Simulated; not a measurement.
**What a change does: single-point calculation on AlGaN**

System: AlGaN (P4/mmm, 3 atoms in the cell).
Method of run A: DFT PBE, scalar-relativistic, plane waves, PAW, spin-polarised.

The structure was made by a generator, so it may or may not be a known phase. Text and figures count atoms from 1; the logs count them from 0 in places.

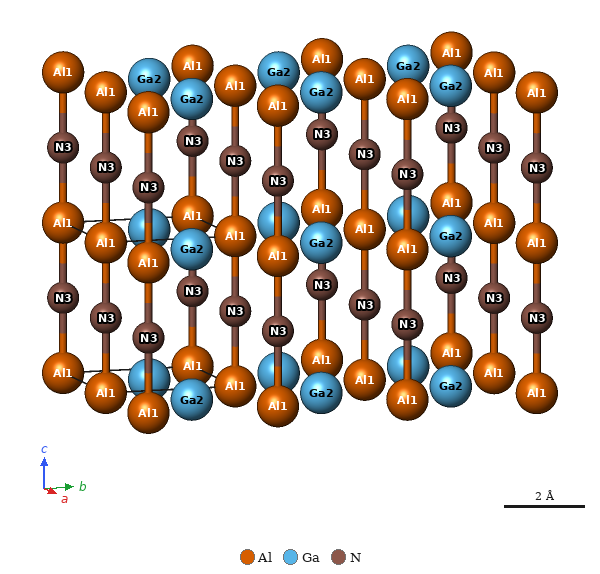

The structure (ball-and-stick view of the cell of the calculation, repeated 2 × 3 × 2, seen slightly off an axis; atoms are numbered from 1 in the order of the input). An atom can appear more than once, as a periodic image.

### Input, run A
```yaml
crystal:
  lattice:
    - [3.44636033, 0.0, 0.0]
    - [0.0, 3.44636033, 0.0]
    - [0.0, 0.0, 3.8449207]
  atoms:
    - { symbol: Al, position: [0.0, 0.0, 0.0] }
    - { symbol: Ga, position: [0.5, 0.5, 0.0] }
    - { symbol: "N", position: [0.0, 0.0, 0.5], spin: 1.0 }
basis:
  ecutwfc: 420
kpoints:
  mp_grid: { grid: [6, 6, 4] }
hamiltonian:
  xc: pbe
scf:
  occupations: { method: gaussian, width: 0.1 }
  lower_state_search: "off"
output:
  forces: true
  stress: true
  eigenvalues: true
  populations: true
magnetization:
  spin_polarized: true
```

Command:
```bash
dft run input.yaml --threads 1 --pin off --max-ram 2560MiB --backend cpu --events-out ev --progress --plain --runs-dir out
```

Hardware: 1 thread of Intel Xeon @ 2.50GHz (Skylake/Cascade Lake), 189 GiB of memory available, shared host.

### Output, shortened to warnings, some set-up lines, iterations and results (run A)
```
WARN: the starting moments were not kept: the SCF closed with an absolute magnetisation of 5.3e-5 μB, where they sum to 1 μB in size (1 site). That is at most 0.1 of that sum. Measured as dr2_m measures the in/out step, that magnetisation stands 1.3e-9 eV from none, at or under the dr2_threshold of 1.0e-7 eV: it is no larger than a step whose dr2_m would equal this threshold. The system may hold …
Basis set: ecut = 420 eV, 913 PW (Γ), exchange–correlation on 48×48×54 points (8 copies of the dense FFT grid, shifted against one another)
Symmetry: 16 space group operations
k-points: 30 of 144
Initial density: superposition of atomic densities (chi_scale 0.1, normalization cell, long waves kept (reshape's long-wave potential 0.03 eV rms))
[...]
SCF iter   1: F=—  HF=-4702.414254 eV  |F-HF|=—  |Δ(HF+E_count)|=         —  Δρ=3.22e-2 (↑1.90e-2 ↓3.22e-2)  dr2=9.20e-1  dr2_m=7.41e-2  M=0.632 μB ∫|m|=0.668 μB  β_m=0.30  …
SCF iter   2: F=—  HF=-4702.329849 eV  |F-HF|=—  |Δ(HF+E_count)|=   8.44e-2  Δρ=2.11e-2 (↑1.59e-2 ↓2.11e-2)  dr2=4.08e-1  dr2_m=4.07e-2  M=0.632 μB ∫|m|=0.661 μB  β_m=0.30  …
SCF iter   3: F=—  HF=-4702.245995 eV  |F-HF|=—  |Δ(HF+E_count)|=   8.39e-2  Δρ=1.55e-2 (↑7.63e-3 ↓1.55e-2)  dr2=1.62e-1  dr2_m=3.98e-2  M=0.541 μB ∫|m|=0.576 μB  β_m=0.30  …
SCF iter   4: F=—  HF=-4702.230478 eV  |F-HF|=—  |Δ(HF+E_count)|=   1.55e-2  Δρ=9.34e-3 (↑9.34e-3 ↓6.04e-3)  dr2=1.10e-2  dr2_m=2.11e-2  M=0.537 μB ∫|m|=0.569 μB  β_m=0.30  …
SCF iter   5: F=—  HF=-4702.238483 eV  |F-HF|=—  |Δ(HF+E_count)|=   8.00e-3  Δρ=7.20e-3 (↑6.29e-3 ↓7.20e-3)  dr2=4.15e-3  dr2_m=1.81e-2  M=0.490 μB ∫|m|=0.523 μB  β_m=0.30  …
[... 17 lines ...]
SCF iter  23: F=-4702.271877 eV  HF=-4702.271877 eV  |F-HF|=3.03e-8  |Δ(HF+E_count)|=   1.33e-6  Δρ=8.67e-6 (↑7.81e-6 ↓8.67e-6)  dr2=4.35e-9  dr2_m=2.71e-8  M=0.003 μB …
SCF iter  24: F=-4702.271877 eV  HF=-4702.271877 eV  |F-HF|=6.78e-10  |Δ(HF+E_count)|=   1.96e-7  Δρ=8.04e-7 (↑7.52e-7 ↓8.04e-7)  dr2=1.84e-10  dr2_m=2.16e-10  M=0.000 μB …
SCF iter  25: F=-4702.271877 eV  HF=-4702.271877 eV  |F-HF|=5.82e-11  |Δ(HF+E_count)|=  7.28e-11  Δρ=5.17e-7 (↑4.91e-7 ↓5.17e-7)  dr2=1.20e-11  dr2_m=1.04e-10  M=-0.000 μB …
SCF iter  26: F=-4702.271877 eV  HF=-4702.271877 eV  |F-HF|=1.82e-12  |Δ(HF+E_count)|=  8.59e-10  Δρ=1.32e-7 (↑1.32e-7 ↓1.24e-7)  dr2=1.14e-12  dr2_m=6.68e-12  M=-0.000 μB …
SCF 1 converged in 26 iterations: F = -4702.271877 eV  dr2 = 1.14e-12
SCF converged after 26 iterations
Magnetization: -0.0001 μB (10.5000 up, 10.5000 down)
Absolute magnetization: 0.0001 μB (∫|ρ↑−ρ↓|, with the PAW one-centre terms)
Spin contamination: 0.0000 ħ² per cell (⟨S²⟩ above its minimum at these occupations)
Per-site moments (μB) at R_I (Å): [(-7.898925671855187e-7, 0.793014894375), (-2.0972997282275542e-6, 1.0052397133990647), (-3.233083318298003e-5, 0.793014894375)]
Free energy (F): -4702.271877 eV
Harris-Foulkes:  -4702.271877 eV  (|F-HF|=1.82e-12)
Internal energy: -4702.260027 eV  (E = F + TS)
E sigma→0 (E₀):  -4702.265952 eV
Entropy (-TS):   -0.011851 eV (-3.950 meV/atom)
Fermi energy:    6.888155 eV
--- Per-component energies (eV) ---
  E_band       = -61.839914
  E_kinetic    = 265.560612
  E_local      = -2257.359225  (includes V_loc(G=0)·N_el)
  E_nonlocal   = 476.867369
  E_hartree    = 1019.361699
  E_xc         = -168.971481
  E_vxc        = -162.922526  (∫ρ·V_xc dr)
  E_paw        = -2576.753786  (= ΣΔE_a)
  E_vpaw       = -422.709553  (= ΣTr[D̂ρ^β])
  E_aug_tail   = -0.000004  (compensation charges beyond the density's cutoff)
  E_ewald      = -1460.965209
  E_smearing   = -0.011851  (= −TS)
  E_closure    = -0.000000  (closes the sum)
  Σ components = -4702.271877   (vs F -4702.271877, Δ=0.00e0)
--- Forces (eV/Å), atoms counted from 1 ---
  atom   1  Al    -0.00000000     0.00000000     0.00000000
  atom   2  Ga     0.00000000    -0.00000000     0.00000000
  atom   3  N     -0.00000000     0.00000000     0.00000000
  max |Σ_I F_I| component: 2.67e-29 eV/Å
--- Stress (GPa, compression-positive) ---
       20.316272       0.000000       0.000000
        0.000000      20.316272       0.000000
        0.000000       0.000000     -28.349191
  P = ⅓ Tr σ = 4.0945 GPa (40.945 kbar)
--- Löwdin populations: 3 sites ---
  site symbol       q [e]    m [muB]
     0     Al      2.3701     0.0000
     1     Ga     12.8289    -0.0000
     2      N      5.6576    -0.0000
  spilling = 0.006828 (of n_electrons = 21.000000)
```

For run B the input was changed thus:
```diff
-    - { symbol: "N", position: [0.0, 0.0, 0.5], spin: 1.0 }
+    - { symbol: "N", position: [0.0, 0.0, 0.5] }
-  populations: true
-magnetization:
-  spin_polarized: true
```

Predict how the results change.

The energy is the same within 0.01 meV per atom. The SCF takes 7 iterations against 26. On the same kind of shared host run B took about 0.24 times as long. The two runs start from different initial densities, which also moves the count.

### Output, shortened to warnings, some set-up lines, iterations and results (run B)
```
Basis set: ecut = 420 eV, 913 PW (Γ), exchange–correlation on 48×48×54 points (8 copies of the dense FFT grid, shifted against one another)
Symmetry: 16 space group operations
k-points: 30 of 144
Initial density: superposition of atomic densities (neutral atoms: chi_scale 0, normalization atom), corrected by the library's trained network
[...]
SCF iter   1: F=—  HF=-4702.309437 eV  |F-HF|=—  |Δ(HF+E_count)|=         —  Δρ=1.56e-2  dr2=2.10e-1  ethr=1.77e-3  ⟨swp⟩=5.6  Hψ=2535  notcnv=0
SCF iter   2: F=—  HF=-4702.293534 eV  |F-HF|=—  |Δ(HF+E_count)|=   1.59e-2  Δρ=1.16e-2  dr2=1.27e-1  ethr=1.00e-3  ⟨swp⟩=1.0  Hψ=690  notcnv=0
SCF iter   3: F=—  HF=-4702.276153 eV  |F-HF|=—  |Δ(HF+E_count)|=   1.74e-2  Δρ=4.41e-3  dr2=7.67e-3  ethr=6.05e-4  ⟨swp⟩=3.0  Hψ=849  notcnv=0
SCF iter   4: F=—  HF=-4702.271831 eV  |F-HF|=—  |Δ(HF+E_count)|=   4.32e-3  Δρ=1.70e-3  dr2=4.14e-4  ethr=3.65e-5  ⟨swp⟩=2.0  Hψ=902  notcnv=0
SCF iter   5: F=—  HF=-4702.272054 eV  |F-HF|=—  |Δ(HF+E_count)|=   2.23e-4  Δρ=4.85e-4  dr2=4.28e-5  ethr=1.97e-6  ⟨swp⟩=2.2  Hψ=733  notcnv=0
SCF iter   6: F=—  HF=-4702.271875 eV  |F-HF|=—  |Δ(HF+E_count)|=   1.79e-4  Δρ=9.27e-5  dr2=1.77e-6  ethr=2.04e-7  ⟨swp⟩=2.0  Hψ=724  notcnv=0
SCF iter   7: F=-4702.271877 eV  HF=-4702.271877 eV  |F-HF|=9.65e-9  |Δ(HF+E_count)|=   1.78e-6  Δρ=1.03e-5  dr2=2.99e-8  ethr=4.76e-10  ⟨swp⟩=4.4  Hψ=2047  notcnv=0
SCF 1 converged in 7 iterations: F = -4702.271877 eV  dr2 = 2.99e-8
SCF converged after 7 iterations
Free energy (F): -4702.271877 eV
Harris-Foulkes:  -4702.271877 eV  (|F-HF|=9.65e-9)
Internal energy: -4702.260027 eV  (E = F + TS)
E sigma→0 (E₀):  -4702.265952 eV
Entropy (-TS):   -0.011851 eV (-3.950 meV/atom)
Fermi energy:    6.888154 eV
--- Per-component energies (eV) ---
  E_band       = -61.836905
  E_kinetic    = 265.560492
  E_local      = -2257.355029  (includes V_loc(G=0)·N_el)
  E_nonlocal   = 476.867548
  E_hartree    = 1019.358156
  E_xc         = -168.971445
  E_vxc        = -162.922503  (∫ρ·V_xc dr)
  E_paw        = -2576.754535  (= ΣΔE_a)
  E_vpaw       = -422.712976  (= ΣTr[D̂ρ^β])
  E_aug_tail   = -0.000004  (compensation charges beyond the density's cutoff)
  E_ewald      = -1460.965209
  E_smearing   = -0.011851  (= −TS)
  E_closure    = 0.000000  (closes the sum)
  Σ components = -4702.271877   (vs F -4702.271877, Δ=0.00e0)
--- Forces (eV/Å), atoms counted from 1 ---
  atom   1  Al    -0.00000000     0.00000000     0.00000000
  atom   2  Ga     0.00000000    -0.00000000     0.00000000
  atom   3  N      0.00000000     0.00000000     0.00000000
  max |Σ_I F_I| component: 2.73e-29 eV/Å
--- Stress (GPa, compression-positive) ---
       20.315808       0.000000       0.000000
        0.000000      20.315808       0.000000
        0.000000       0.000000     -28.348716
  P = ⅓ Tr σ = 4.0943 GPa (40.943 kbar)
```

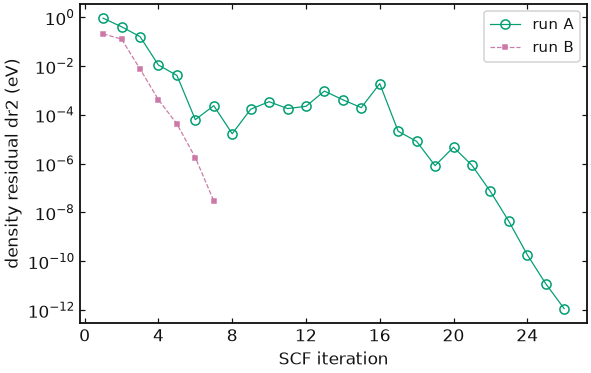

Convergence of the two runs: density residual dr2 against the SCF iteration. Run A takes 26 iterations in all, and run B takes 7.

### The two runs side by side

```tsv
quantity	run A	run B
outcome	converged	converged
free energy per atom (eV)	−1567.4240	−1567.4240
energy per atom, smearing taken to zero (eV)	−1567.4220	−1567.4220
gap on the mesh (eV)	0.00	0.00
net moment of the cell (μB)	0.00	–
absolute moment of the cell (μB)	0.00	–
pressure (GPa)	4.09	4.09
largest force (eV/Å)	0.000	0.000
SCF iterations	26	7
irreducible k-points	30	30
plane waves at Γ	913	913
wall time (shared host)	13 s	3.3 s
```

For run A: Warnings: starting moments were lost or changed. For run B: The cell holds an odd number of electrons but the run has no spin polarisation.
